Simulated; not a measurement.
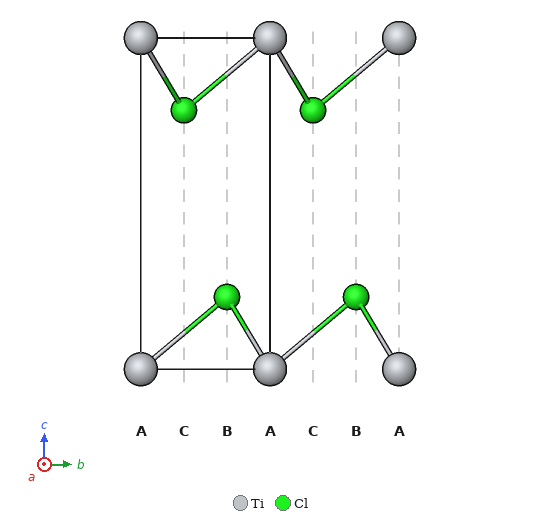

Projection along an edge of the hexagonal mesh, stacking direction c upwards. The dashed lines mark the three columns A (0, 0), B (1/3, 2/3) and C (2/3, 1/3). The sequence starts with the first layer at or above the cell's origin.

System TiCl₂; source of the atomic positions: the input geometry of an electronic-structure calculation (not necessarily at equilibrium); the starting structure was generated, so it need not be a known form of this composition.

List the layers of one repeat.

Ti(A) – Cl(B) – Cl(C) (three layers in 7.31 Å).

How are the Cl layers alone stacked?

Cl layers alone: BC, the hexagonal type.

Which positions between or in the Cl layers do the other atoms fill?

Ti: one octahedral site in each hexagonal cell. One of the two gaps between Cl layers is empty, 4.12 Å wide.

What short polytype symbol fits?

Polytype symbol 1T, the symbol of a layered MX2 polytype (number of slabs in the repeat and lattice).

Heights of the layers:

```
layer  atoms (column)  height (Å)  to next (Å)
    1           Ti(A)        0.00         1.60
    2           Cl(B)        1.60         4.12
    3           Cl(C)        5.72         1.60
```

The run behind this (3 atoms in its input) took 64 s (wall time) on one thread (processor not recorded). The program was a development build.
